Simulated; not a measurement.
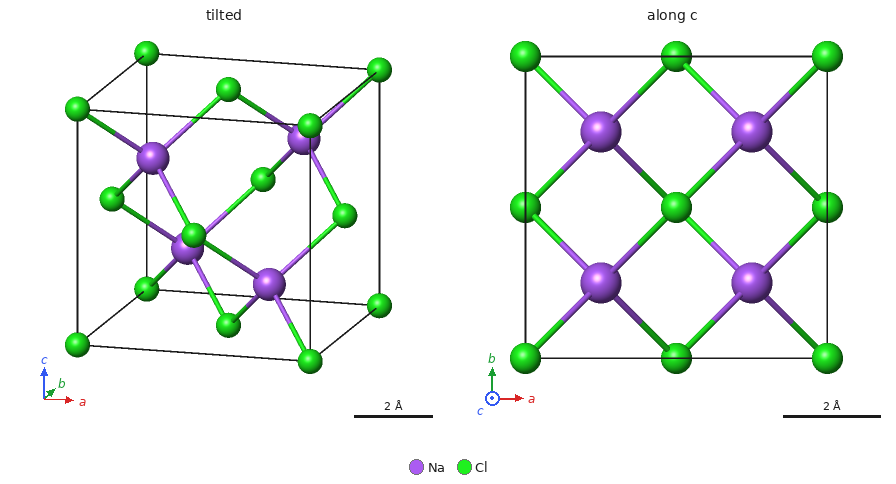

A ball-and-stick rendering, viewed slightly off an axis and along the c axis. The lines enclose the conventional unit cell; boundary atoms appear with their images. Cell: a = 6.25 Å, b = 6.25 Å, c = 6.25 Å, α = 90.00°, β = 90.00°, γ = 90.00°.

Starting structure: a structure type filled with these elements by a generator (whether the compound takes this form wasn't checked). Earlier steps of the study may have refined or changed the cell and positions. The program was used for an electronic-structure calculation on it.

What can be read from this drawing?

Answer. It has the composition NaCl. It belongs to space group F-43m (No. 216) and has a face-centred cubic lattice. The structure type is zinc blende (sphalerite type). One cell contains 4 Na, 4 Cl, 8 atoms in all. Each Na atom is coordinated by four Cl in a tetrahedral arrangement at about 2.7 Å. The Cl atoms are each bonded to four Na in a tetrahedral arrangement at about 2.7 Å. The bonds build a three-dimensional framework.

Setup: unnamed code, DFT LDA, scalar-relativistic, plane waves, PAW; a 420 eV plane-wave basis, k-points about 0.29 Å⁻¹ apart, Gaussian smearing of 0.02 eV, no spin polarisation.

Predict the gap.

Answer. An insulator at this level, with a gap of 4.46 eV, direct.

How are the electrons shared out in a Bader analysis?

Answer. Na +0.86 e; Cl -0.86 e.

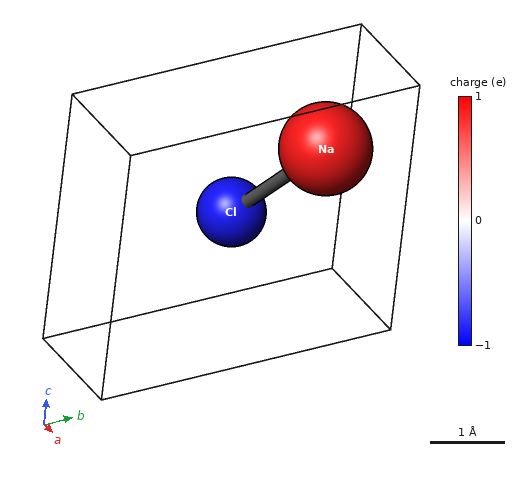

The atoms coloured by those charges. The run's cell of 2 atoms is drawn, so axes and origin can differ from the first picture.

Is the structure in equilibrium?

Answer. No. All forces vanish to within 0.01 eV/Å. The pressure is -1.8 GPa, so the cell would contract.

The LDA single point behind this (2 atoms in its input) took 13 s (wall time) on one thread of Arm Neoverse V2, with a peak memory of 0.35 GiB. Launch command: `dft run input.yaml --threads 1 --pin off --max-ram 2048MiB --backend cpu --events-out ev --progress --plain --runs-dir out`. The host was shared, so the time is rough. The program was a development build.
